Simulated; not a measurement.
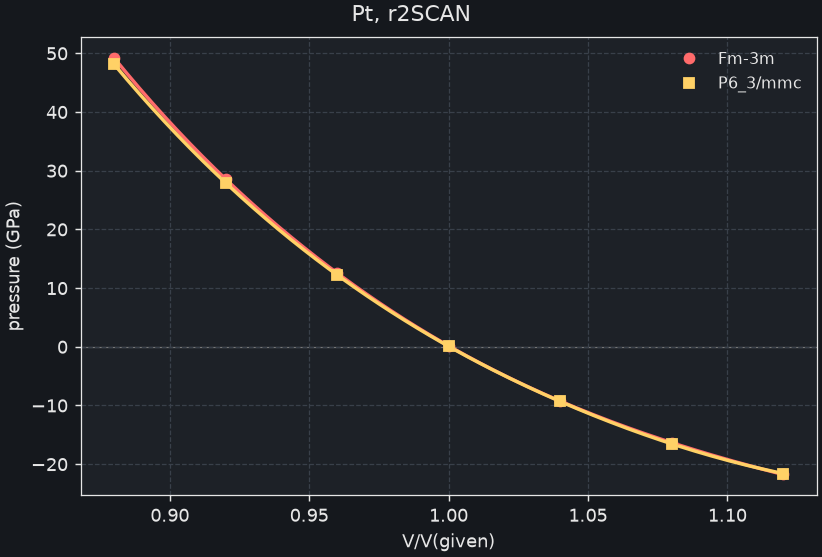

The figure shows the pressure against V/V(given), with one curve for each structure, for Pt.

How it was computed, with an electronic-structure code: plane-wave DFT, scalar-relativistic PAW made under PBE with cores redone for the functional, no dispersion; the given relaxed cell is scaled uniformly, energy at zero smearing counts from the unscaled cell, pressure at the given Fermi-Dirac smearing is positive in compression. Level: r2SCAN, spin-polarised.

| setting | value |
| --- | --- |
| wave cutoff | 500 eV |
| smearing width | 0.05 eV |

Settings that differ: Fm-3m: k mesh 22×22×22; P6_3/mmc: k mesh 22×22×11; V(given) differs: Fm-3m 15.29 Å³/atom, P6_3/mmc 15.41 Å³/atom.

The numbers behind the figure:

Fm-3m:
```tsv
V/V(given)	pressure (GPa)
0.88	49.22
0.92	28.58
0.96	12.57
1.00	0.15
1.04	-9.25
1.08	-16.33
1.12	-21.76
```

P6_3/mmc:
```tsv
V/V(given)	pressure (GPa)
0.88	48.14
0.92	27.94
0.96	12.25
1.00	0.08
1.04	-9.31
1.08	-16.53
1.12	-21.60
```

Timing: 14 timed runs behind this (r2SCAN equation of state) took 9.9 to 95 s of wall time each (median 29 s), on 2 to 4 threads of Arm Neoverse V1 (where recorded). Some hosts were shared with other jobs. The program was a development build.
